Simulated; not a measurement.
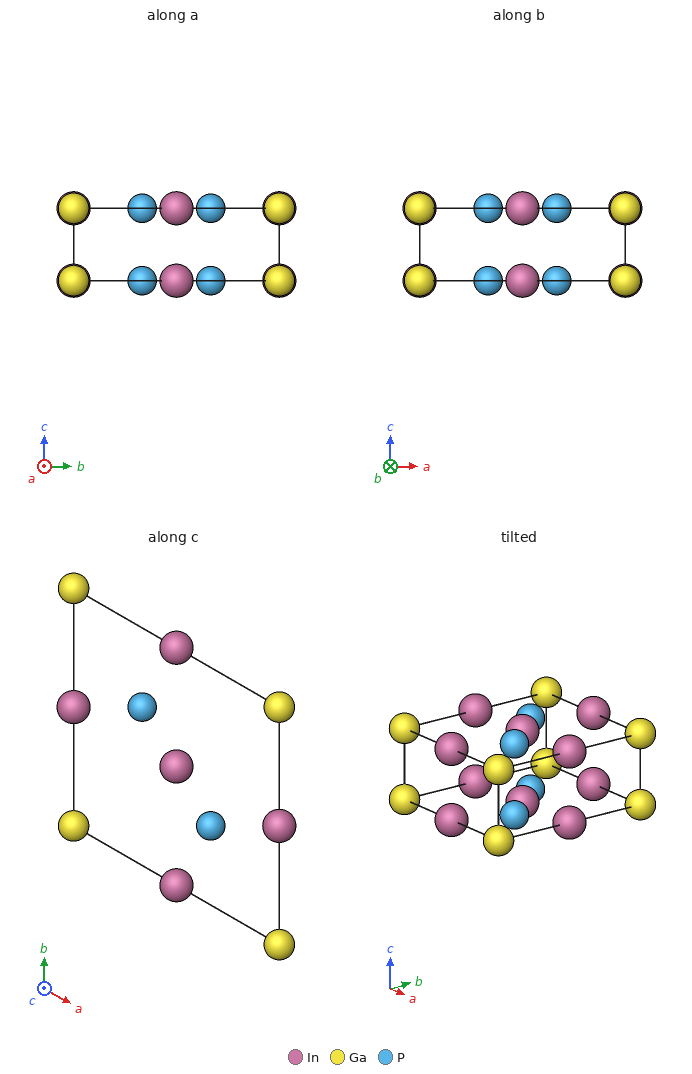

Structure drawing (spheres-only), viewed along the a axis, along the b axis, along the c axis and slightly off an axis. The frame is the conventional unit cell; atoms at its boundary are shown with their periodic copies.

Lattice parameters: a = 9.177 Å, b = 9.177 Å, c = 2.798 Å, α = 90.00°, β = 90.00°, γ = 120.00°.

> Transcribe the picture into a table of Wyckoff sites.

Space group P6/mmm (No. 191).
```json
{"atom": "In", "site": "3f", "x": "0.5000", "y": "0.0000", "z": "0.0000"}
{"atom": "Ga", "site": "1a", "x": "0.0000", "y": "0.0000", "z": "0.0000"}
{"atom": "P", "site": "2c", "x": "0.3333", "y": "0.6667", "z": "0.0000"}
```

The model was built from a random cell made by a generator, so it need not be a real form of the compound. What is shown is the relaxed result from DFT PBE, scalar-relativistic, plane waves, PAW.

Run time: the PBE cell relaxation behind this (6 atoms in its input) took 4.3 min on one thread of Intel Xeon at 2.5 GHz (Skylake/Cascade Lake), with a peak memory of 0.68 GiB. The host was shared, so the time is rough. The program was a development build.
